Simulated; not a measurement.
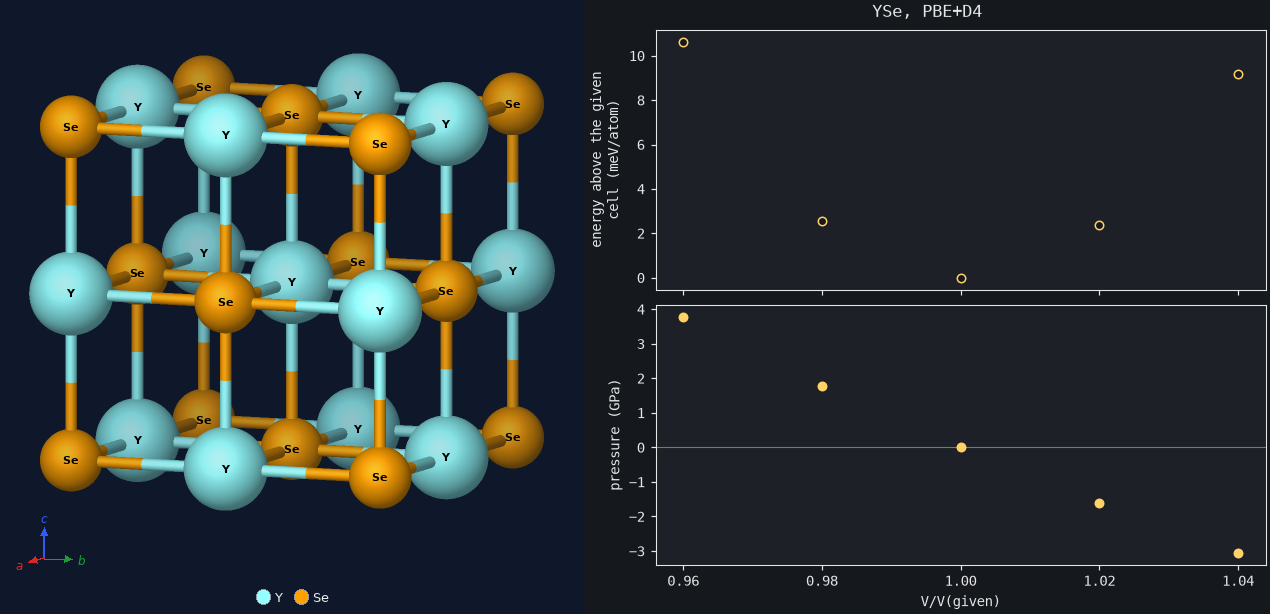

**Figure.** Energy above the given cell and pressure against V/V(given) for YSe, space group Fm-3m (No. 225) (cell built by us, not taken from a database). The conventional cell is drawn beside the plot.

V(given) is 23.33 Å³/atom.

The energy above the given cell is 10.63 meV/atom at V/V(given) 0.96 and 9.19 meV/atom at 1.04; the lowest computed point is at V/V(given) 1.00 (0.00 meV/atom), and no other minimum shows. The pressure falls from 3.78 GPa at V/V(given) 0.96 to −3.05 GPa at 1.04, and changes sign near 1.00. The bulk modulus is 84.7 GPa. The bulk modulus pressure slope is 4.39. The gap on the k mesh is 0 eV.

How it was computed, with an electronic-structure code: plane-wave density functional theory, PAW datasets, Gaussian smearing 0.05 eV: equation of state, the given zero-pressure cell scaled in volume with shape and atoms relaxed (as far as symmetry leaves them free). Level: PBE with D4, no spin polarisation. The state reached is without moments.

- exact exchange fraction: 0
- fraction rule: fixed
- exchange screening: 0 1/Å
- wave cutoff: 420 eV
- k mesh: 8×8×8

Cell as given: a = 4.041 Å, b = 4.041 Å, c = 4.041 Å, α = 60.00°, β = 60.00°, γ = 60.00°; 2 atoms.

Run times: 5 of the runs behind this (inputs of 2 atoms) took 0.54 to 0.57 s of wall time each (median 0.56 s), on 4 threads of Arm Neoverse V1. Launch command: `dft run input.yaml --threads 4 --pin off --max-ram 8192MiB --backend cpu --events-out ev --progress --plain --runs-dir out`. The hosts were shared, and the program was a development build.
